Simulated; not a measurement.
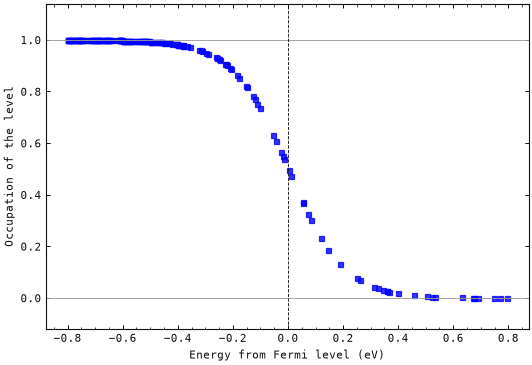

Occupations of the one-electron levels of the k mesh against their energy, from a run on SiNi₃, space group Cmcm, 8 atoms in the cell, with the program.

### Name the smearing function and its width.

Fermi-Dirac smearing with a width of 0.1 eV. The occupations stay between 0 and 1 and have long exponential tails; the slope at the Fermi level is 1/(4 × width).

The run behind this (8 atoms in its input) took 4.8 s (wall time) on one thread (processor not recorded). The program was a development build.
